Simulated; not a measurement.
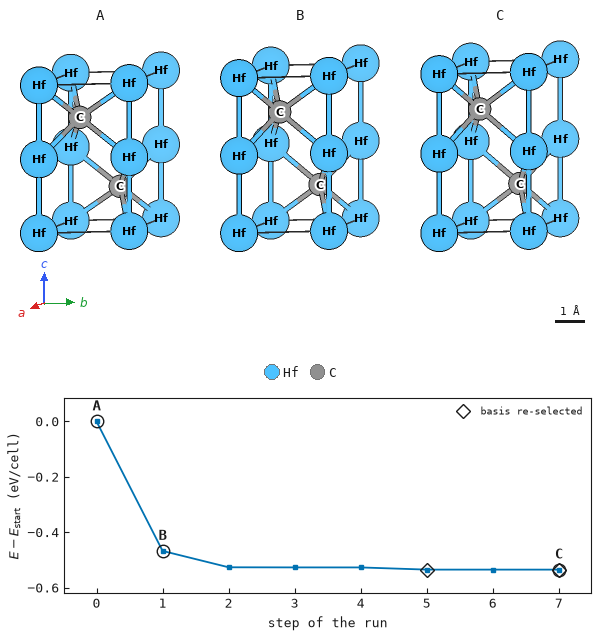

Frames of a relaxation of solid HfC (a generated structure, set up in P6_3/mmc), marked on the history of the run. Style: ball-and-stick. Shown: the cell of the calculation, slightly off an axis.

Case: stacking AA.

All numbers below come from DFT PBEsol, scalar-relativistic, plane waves, PAW.

Input
```yaml
crystal:
  lattice:
    - [3.2582291144, 0.0, 0.0]
    - [-1.6291145572, 2.8217091844, 0.0]
    - [0.0, 0.0, 5.3192249037]
  atoms:
    - { symbol: Hf, position: [0.0, 0.0, 0.0] }
    - { symbol: C, position: [0.3333333333, 0.6666666667, 0.25] }
    - { symbol: Hf, position: [0.0, 0.0, 0.5] }
    - { symbol: C, position: [0.6666666667, 0.3333333333, 0.75] }
basis:
  ecutwfc: 420
kpoints:
  mp_grid: { grid: [12, 12, 9] }
hamiltonian:
  xc: pbesol
scf:
  occupations: { method: gaussian, width: 0.1 }
output:
  forces: true
  stress: true
  eigenvalues: true
  populations: true
relax:
  adjacent_minimum: "off"
  f_tol: 0.01
  max_steps: 45
  cell: { stress_tol: 0.05 }
```

Command:
```bash
dft run input.yaml --threads 1 --pin off --max-ram 2560MiB --backend cpu --events-out ev --progress --plain --runs-dir out
```

Q: Describe the path.

A: The energy falls by 0.535 eV per cell of the calculation in 5 accepted moves (7 points after the start). All forces vanish by symmetry, so only the cell relaxes. Pressure: 17.18 GPa at the start and 0.00 GPa at the end. The SCF was repeated twice at an unchanged geometry on a basis and grid sized afresh for the cell, which shifted the energy by 7.9 meV per cell of the calculation at most. The atoms keep their places relative to the cell (all moves are under 0.005 Å). Cell: a = b 3.258 → 3.233 Å (−0.8 %), c 5.319 → 5.720 Å (+7.5 %). Volume +5.9 %. Among the contacts that change: Hf1–Hf3 2.660 → 2.860 Å, C2–Hf3 2.304 → 2.351 Å, Hf1–Hf1 3.258 → 3.233 Å. Bond angles that change, for instance: Hf1–C2–Hf3 70.5° → 74.9°, Hf1–C2–Hf1 90.0° → 86.9°. The space group stays P6_3/mmc (No. 194). Energy changes below include the shifts from bases selected anew. From step 0 to 1: volume +4.0 %, energy −0.467 eV per cell of the calculation. From step 1 to 7: volume +1.8 %, energy −67.5 meV per cell of the calculation.

The PBEsol cell relaxation behind this (4 atoms in its input) took 84 s of wall time on one thread of Arm Neoverse V1, with a peak memory of 0.43 GiB. The host was shared, and the program was a development build.
